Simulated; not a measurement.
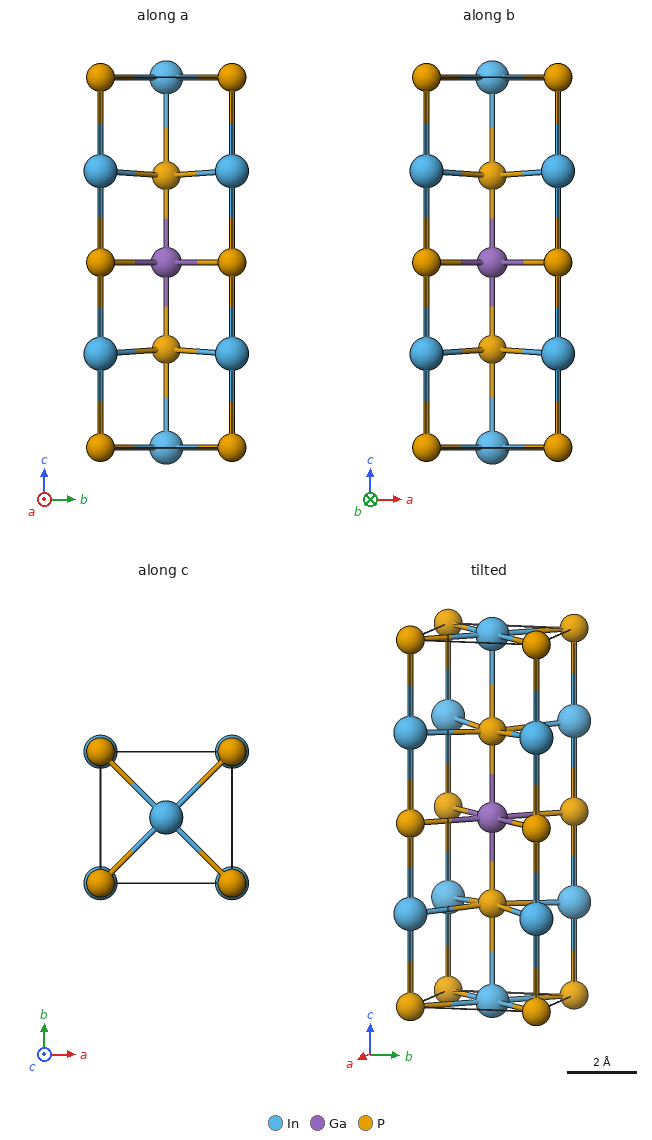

A ball-and-stick rendering, viewed along the a axis, along the b axis, along the c axis and slightly off an axis. The lines enclose the conventional unit cell; boundary atoms appear with their images.

Lattice parameters: a = 3.8665 Å, b = 3.8665 Å, c = 10.8854 Å, α = 90.000°, β = 90.000°, γ = 90.000°.

Question: Convert the drawing into a CIF with its space group and independent sites, with free fractional coordinates to two decimals.

Answer:
```cif
data_structure
_symmetry_space_group_name_H-M 'P 4/m m m'
_symmetry_Int_Tables_number 123
_cell_length_a 3.8665
_cell_length_b 3.8665
_cell_length_c 10.8854
_cell_angle_alpha 90.000
_cell_angle_beta 90.000
_cell_angle_gamma 90.000
_cell_volume 162.74
loop_
_atom_site_label
_atom_site_type_symbol
_atom_site_symmetry_multiplicity
_atom_site_Wyckoff_symbol
_atom_site_fract_x
_atom_site_fract_y
_atom_site_fract_z
_atom_site_occupancy
In1 In 2 g 0.00 0.00 0.75 1
In2 In 1 c 0.50 0.50 0.00 1
Ga1 Ga 1 d 0.50 0.50 0.50 1
P1 P 1 a 0.00 0.00 0.00 1
P2 P 2 h 0.50 0.50 0.27 1
P3 P 1 b 0.00 0.00 0.50 1
```

The initial geometry was a structure type filled with these elements by a generator (whether the compound takes this form wasn't checked). The final geometry of a relaxation with the program, DFT PBE, scalar-relativistic, plane waves, PAW is shown.

Time and hardware: the PBE cell relaxation behind this (8 atoms in its input) took 6.4 min (wall time) on one thread of Intel Xeon at 2.5 GHz (Skylake/Cascade Lake), with a peak memory of 0.67 GiB. Command: `dft run input.yaml --threads 1 --pin off --max-ram 2560MiB --backend cpu --events-out ev --progress --plain --runs-dir out`. The host was shared, and the program was a development build.
